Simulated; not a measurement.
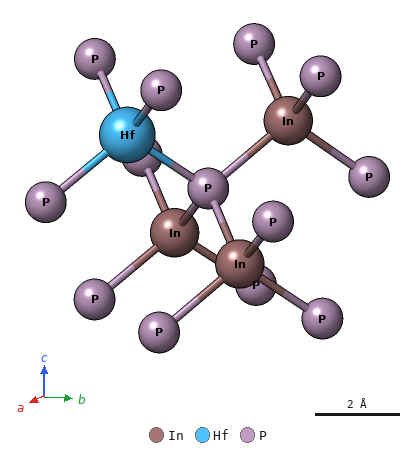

A defect cell of composition In31HfP32 (cell charge −1), before the relaxation. The picture is a ball-and-stick view of the atoms within 4.2 Å of the atom that moves most (axes of the cell of the calculation), seen slightly off an axis.

Method: DFT, PBEsol, PAW, plane waves.

Settings: plane-wave cutoff 420 eV; k-point mesh 1 × 1 × 1; mesh shifted by (0.25, 0.25, 0.25); collinear spin; atoms relaxed in a fixed cell; force threshold 0.03 eV/Å; at most 80 steps.

```
In Hf P
1.0
    11.75602    0.00000    0.00000
     0.00000   11.75602    0.00000
     0.00000    0.00000   11.75602
In Hf P
31 1 32
Direct
  0.00000 0.99733 0.00196
  0.00031 0.00052 0.49605
  0.00024 0.49974 0.99855
  0.99779 0.49823 0.49952
  0.50179 0.99877 0.99893
  0.50010 0.99729 0.50380
  0.49788 0.50175 0.00001
  0.24932 0.25050 0.00125
  0.24970 0.25285 0.50166
  0.25035 0.75175 0.00202
  0.24993 0.74950 0.50156
  0.74924 0.24976 0.00030
  0.75435 0.24660 0.49923
  0.74920 0.75069 0.00038
  0.75117 0.75099 0.50381
  0.25222 0.00128 0.25067
  0.24944 0.00320 0.75039
  0.24912 0.49893 0.24981
  0.25261 0.49895 0.74849
  0.75166 0.00183 0.24857
  0.74972 0.00010 0.75313
  0.75098 0.50038 0.25190
  0.74931 0.49951 0.75322
  0.00057 0.25116 0.25140
  0.00087 0.24774 0.74963
  0.00009 0.74733 0.24854
  0.00250 0.74731 0.74763
  0.49976 0.25112 0.25041
  0.50555 0.25034 0.75107
  0.50238 0.74881 0.25182
  0.50293 0.74892 0.75115
  0.50060 0.50047 0.49912
  0.12546 0.12551 0.12771
  0.12640 0.12375 0.62485
  0.12448 0.62571 0.12834
  0.12584 0.62215 0.62703
  0.62446 0.12509 0.12688
  0.62807 0.12439 0.62545
  0.62689 0.62353 0.12348
  0.62353 0.62676 0.62429
  0.37638 0.37631 0.12578
  0.37146 0.37492 0.62268
  0.37347 0.87640 0.12482
  0.37517 0.87310 0.62625
  0.87417 0.37375 0.12738
  0.87405 0.37555 0.62432
  0.87515 0.87301 0.12311
  0.87615 0.87503 0.62436
  0.37339 0.12686 0.37877
  0.37419 0.12783 0.87675
  0.37483 0.62583 0.37475
  0.37536 0.62463 0.87433
  0.87513 0.12546 0.37593
  0.87242 0.12618 0.87791
  0.87593 0.62627 0.37555
  0.87498 0.62648 0.87254
  0.12576 0.37533 0.37615
  0.12258 0.37337 0.87557
  0.12499 0.87494 0.37164
  0.12310 0.87298 0.87255
  0.62782 0.37456 0.37381
  0.62487 0.37302 0.87529
  0.62594 0.87394 0.37249
  0.62399 0.87426 0.87377
```

> What does the optimiser find from here?

The atom that moves furthest is P51 (0.10 Å along [2 −3 2]). By element the largest moves are P 0.10 Å, In 0.08 Å, Hf 0.06 Å. The lattice vectors keep their values. Some distances before and after: Hf32–P61 2.569 → 2.496 Å, Hf32–P42 2.568 → 2.495 Å, Hf32–P51 2.549 → 2.489 Å, In30–P43 2.603 → 2.550 Å. Among the angles between lasting bonds that change: P43–In30–P51 108.1° → 112.0°, In18–P51–Hf32 109.1° → 112.9°, In30–P51–Hf32 108.3° → 111.0°. The energy falls by 0.384 eV per cell of the calculation in 4 geometry steps. Largest force component: 1.1 eV/Å at the start, 0.0081 eV/Å at the end. Cost: 21 s on 1 × NVIDIA GB300 Max-Q with 8 threads of Arm Neoverse-V2, peak memory 2.2 GiB.

After the run, drawn alike:

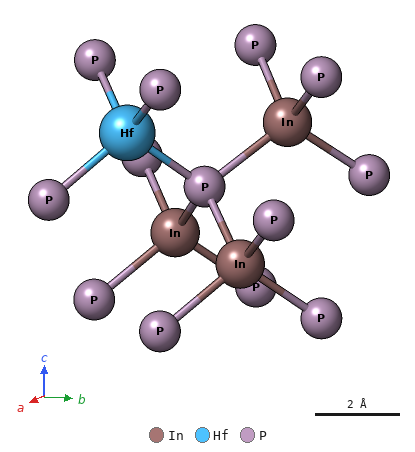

Limits of the set-up: the cell is charged, on a uniform background, and energies carry no finite-size correction.
